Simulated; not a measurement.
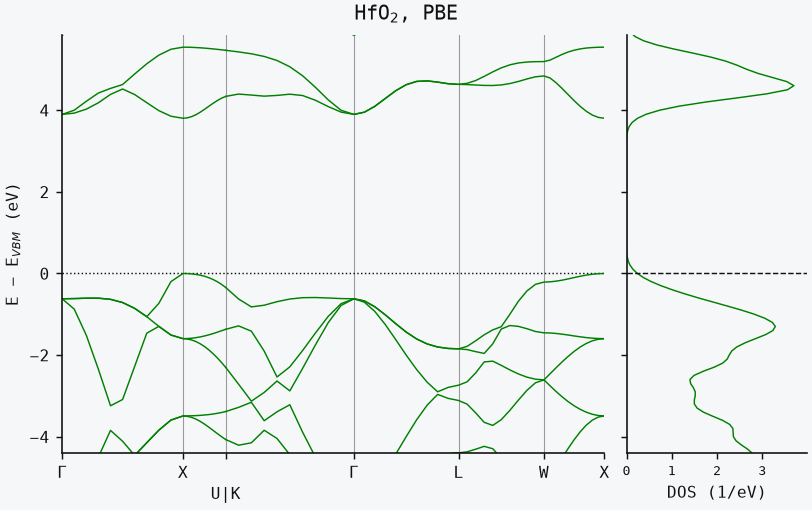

Band structure and density of states. Energies are counted from the top of the valence band. The DOS curve is built from the levels of the k mesh with Gaussians 0.55 eV wide, which also blur the band edges; ripples of that width can come from the mesh.

The material is fluorite-type HfO2, space group Fm-3m, 3 atoms in the primitive cell, relaxed with r2SCAN; cubic a = 5.058 Å.

Computed with an electronic-structure code: PBE, built-in PAW set, no spin polarisation, no spin-orbit coupling, 8×8×8 k mesh, 420 eV cutoff, Fermi-Dirac smearing of 0.02 eV.

**What does the band structure say about the gap?**

A wide-gap semiconductor or insulator. The gap along this path is 3.80 eV and direct: both edges lie at X. At Γ the lowest conduction band lies only 0.09 eV higher.

**How much do the top valence band and the lowest conduction band disperse along the path?**

The top valence band spans 1.8 eV and the lowest conduction band 1.0 eV.

Spin-orbit coupling is left out, which matters for Hf. LDA, GGA and most meta-GGA functionals understate gaps. The cell is at 6 GPa in this functional. The usual form of HfO2 is monoclinic (baddeleyite).

Cost: the PBE band structure behind this (3 atoms in its input) needed 2.3 s (wall time) on 2 threads of Arm Neoverse N1. Launch command: `dft run input.yaml --threads 2 --pin off --max-ram 2211MiB --backend cpu --events-out ev --progress --plain --runs-dir out`. The host was shared with other jobs. The program was a development build.
